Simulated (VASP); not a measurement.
Consider Rh.

```xyz
2
Lattice="3.0704 0.0000 0.0000 0.0000 3.0704 0.0000 0.0000 0.0000 3.0704" Properties=species:S:1:pos:R:3 pbc="T T T"
Rh    0.0000    0.0000    0.0000
Rh    1.5352    1.5352    1.5352
```

Space group Im-3m; a generated structure, not necessarily the stable one.

The calculation used Kohn-Sham DFT of a periodic cell, PBE, VASP PAW PBE potentials, recommended (VASP 6.6.1).

> What can the converged valence pseudo-density and electron localisation function tell about the bonding?

Rh–Rh (2.66 Å): ρ at the midpoint is about 0.37 e/Å³; the ELF is about 0.25 at the midpoint (no shared electron pair shows on this line).

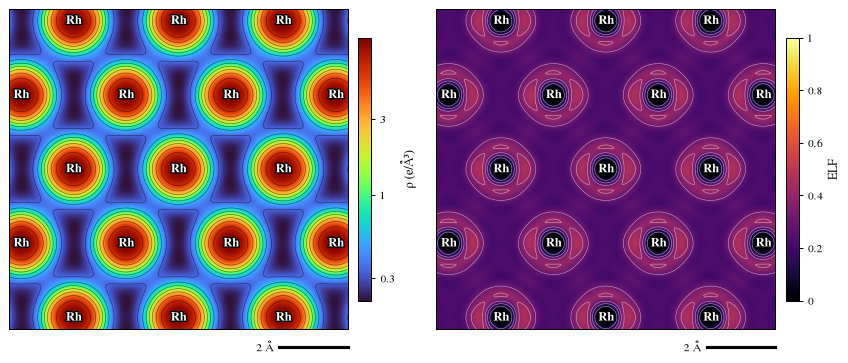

Computed valence pseudo-density and electron localisation function on the (011) plane of the conventional cell, in this order. 

The density is the valence pseudo-density of a PAW calculation; it isn't the true density close to the nuclei.

Cost: the PBE single point behind this took 7.4 s of wall time on one MPI rank of Intel Xeon Platinum 8259CL (Skylake/Cascade Lake). The command was `mpirun -np 1 vasp_std > vasp.out`. The host was shared, so the time is rough.
